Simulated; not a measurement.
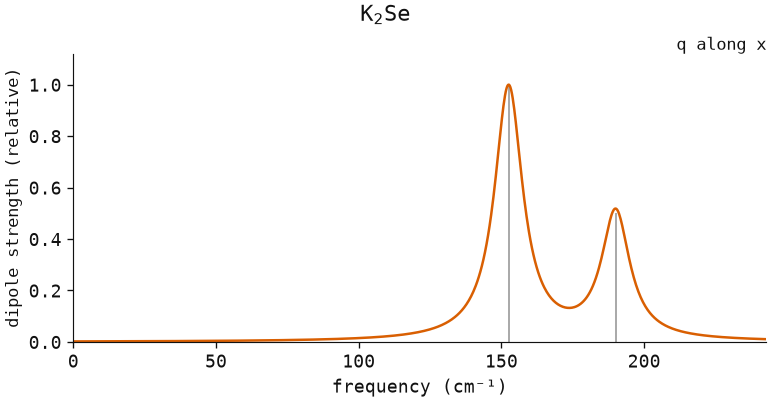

Polar optical modes, transverse and longitudinal, approaching the zone centre along x for K₂Se, space group Fm-3m (No. 225) (cell built by us, not taken from a database). Lines are broadened by Lorentzians of 12 cm⁻¹ full width; the spectrum is scaled to its strongest line.

The transverse (TO, twofold) lines lie at 152.5 and the longitudinal (LO) ones at 190.0 cm⁻¹, the same along x, y and z by the cubic symmetry.

How it was computed, with an electronic-structure code: optical phonons of an insulator on the approach to the zone centre along x, y and z with the field of polar modes, imaginary frequencies are negative; plane waves with PAW datasets. Level: PBEsol, no spin polarisation.

| setting | value |
| --- | --- |
| wave cutoff | 420 eV |
| k mesh | 6×6×6 |
| occupations | fixed |
| pressure | 2.8 GPa |

Starting cell:
```
CELL_PARAMETERS angstrom
0.00000 3.65400 3.65400
3.65400 0.00000 3.65400
3.65400 3.65400 0.00000
ATOMIC_POSITIONS crystal
Se 0.00000 0.00000 0.00000
K 0.25000 0.25000 0.25000
K 0.75000 0.75000 0.75000
```

Cost: the PBEsol phonon run behind this took 81 s of wall time on one thread (processor not recorded). Launch command: `dft run input.yaml --threads 1 --pin off --max-ram 1228MiB --backend cpu --events-out ev --progress --plain --runs-dir out`. The program was a development build.
